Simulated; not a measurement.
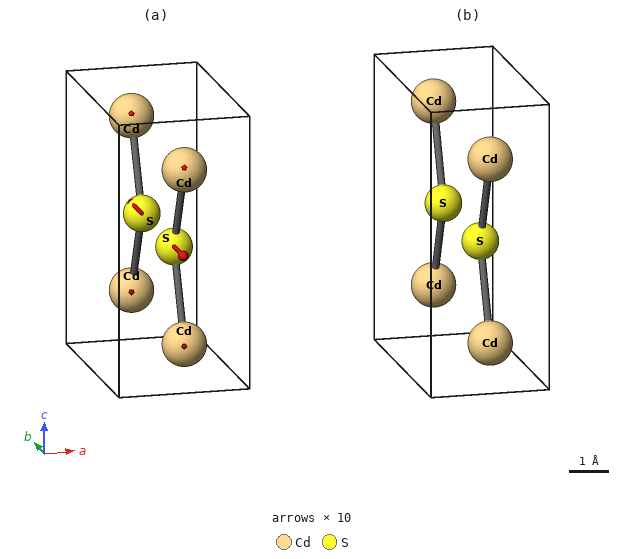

The structure of crystalline CdS (a generated structure, set up in Pmmm) before (left) and after (right) a relaxation, at one scale. The red arrows give the displacements (the part carried along by the change of the cell is left out), magnified 10 times.

The picture is a ball-and-stick view of the cell of the calculation, seen slightly off an axis.

All numbers below come from DFT PBE, scalar-relativistic, plane waves, PAW.

Input
```yaml
crystal:
  lattice:
    - [3.528923031, 0.0, 0.0]
    - [0.0, 5.5436484536, 0.0]
    - [0.0, 0.0, 7.3887548364]
  atoms:
    - { symbol: Cd, position: [0.5, 0.0, 0.1798598082] }
    - { symbol: Cd, position: [0.5, 0.0, 0.8201401918] }
    - { symbol: S, position: [0.5, 0.8055884557, 0.5] }
    - { symbol: S, position: [0.5, 0.1944115443, 0.5] }
basis:
  ecutwfc: 420
kpoints:
  mp_grid: { grid: [14, 8, 6] }
hamiltonian:
  xc: pbe
scf:
  occupations: { method: gaussian, width: 0.1 }
output:
  forces: true
  stress: true
  eigenvalues: true
relax:
  adjacent_minimum: "off"
  f_tol: 0.01
  max_steps: 80
  cell: { stress_tol: 0.05 }
```

Launched with:
```bash
dft run input.yaml --threads 1 --pin off --max-ram 2560MiB --backend cpu --events-out ev --progress --plain --runs-dir out
```

Describe what moved and what it gained.

Answer. The energy falls by 34.7 meV per atom in 9 accepted moves (11 points after the start). The largest force component goes from 0.21 to 0.0032 eV/Å. Pressure: 0.43 GPa at the start and 0.00 GPa at the end. The line search rejected the trial step at point 2 of the run, counted from 0. The SCF was repeated once at an unchanged geometry on a basis and grid sized afresh for the cell, which shifted the energy by 0.1 meV per atom at most. The largest moves relative to the cell, 0.12 Å, are those of S3 and S4. S4 goes along −b. Largest moves by element: S 0.12 Å, Cd 0.02 Å. The drawn cell changes as follows: a 3.529 → 3.198 Å (−9.4 %), b 5.544 → 5.945 Å (+7.2 %), c 7.389 → 7.733 Å (+4.7 %); the volume changes by +1.7 %. Near-neighbour distances that change, for instance: Cd1–S3 2.599 → 2.697 Å, Cd1–Cd2 2.658 → 2.752 Å, S3–S4 2.155 → 2.070 Å. Bond angles that change, for instance: Cd1–S4–Cd2 131.0° → 134.9°. The space group stays Pmmm (No. 47).

Run time: a run of the PBE cell relaxation behind this (4 atoms in its input) needed 18 min of wall time on one thread of Intel Xeon at 2.5 GHz (Skylake/Cascade Lake), with a peak memory of 0.78 GiB. The host was shared with other jobs. The program was a development build.
